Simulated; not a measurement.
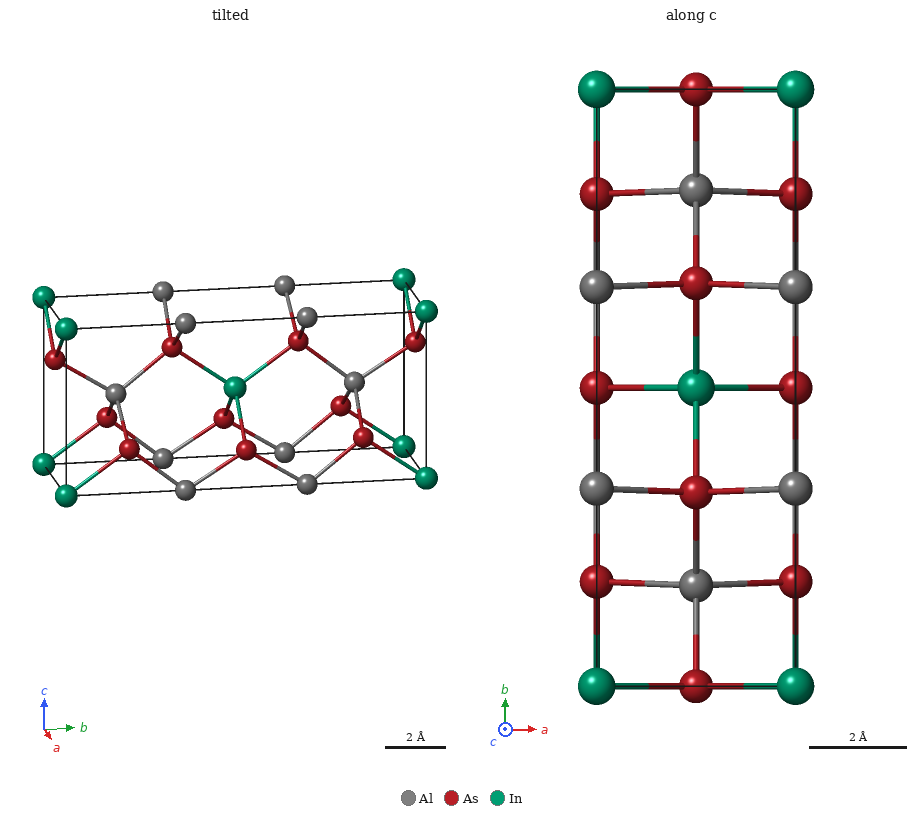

An orthographic ball-and-stick view of the structure, slightly off an axis and along the c axis. The parallelepiped is the conventional unit cell.

Al2InAs3, space group Imm2 (No. 44), a = 4.107 Å, b = 12.327 Å, c = 5.820 Å, α = 90.00°, β = 90.00°, γ = 90.00°. Origin of the cell: a structure type filled with these elements by a generator (whether the compound takes this form wasn't checked). Earlier steps of the study, as a rule a relaxation of our own, may have changed the cell and positions, so they can lie some per cent off the listed ones. A calculation with the program used it as input.

This one geometry was computed with an electronic-structure code (DFT, plane waves, PAW) at five levels of theory: HSE06, PBE with spin-orbit coupling, PBE0, r2SCAN and PBE. It was relaxed beforehand with r2SCAN.

Question: Which level gives the highest pressure at this volume, and what does that say about its equilibrium volume?

Answer: Highest: PBE with spin-orbit coupling (1.9 GPa) and PBE (1.9 GPa), which points to the largest equilibrium volume. Lowest, with the smallest volume: HSE06 (0.1 GPa), PBE0 (0.0 GPa) and r2SCAN (0.0 GPa). Levels within 0.5 GPa of each other can't be told apart.

Question: How does the band gap change with the level of theory?

Answer: PBE with spin-orbit coupling: a gap of 1.00 eV, direct; PBE: a gap of 1.08 eV, direct; r2SCAN: a gap of 1.62 eV, direct; HSE06: a gap of 1.90 eV, direct; PBE0: a gap of 2.52 eV, direct.

Question: Collect the results in a table.

Answer:
| level | cutoff (eV) | k-mesh of the run's cell | gap (eV) | pressure (GPa) |
| --- | --- | --- | --- | --- |
| HSE06 | 420 | 4×4×4 | 1.90 | 0.1 |
| PBE with spin-orbit coupling | 420 | 8×8×8 | 1.00 | 1.9 |
| PBE0 | 420 | 4×4×4 | 2.52 | 0.0 |
| r2SCAN | 500 | 8×8×8 | 1.62 | 0.0 |
| PBE | 420 | 8×8×8 | 1.08 | 1.9 |

Gaps are taken on the k-mesh, the band path or extra points of each run.

Run times: 5 timed runs behind this (inputs of 6 atoms) took 22 s to 2.7 min of wall time each (median 93 s), on 4 threads of Arm Neoverse V2. For example: PBE band structure, 22 s; r2SCAN single point, 35 s; HSE06 single point, 2.5 min; PBE0 single point, 2.7 min. Launch command: `dft run input.yaml --threads 4 --pin off --max-ram 6451MiB --backend cpu --events-out ev --progress --plain --runs-dir out`. The times give a sense of scale, and aren't a controlled comparison. The hosts were shared, and the program was a development build.
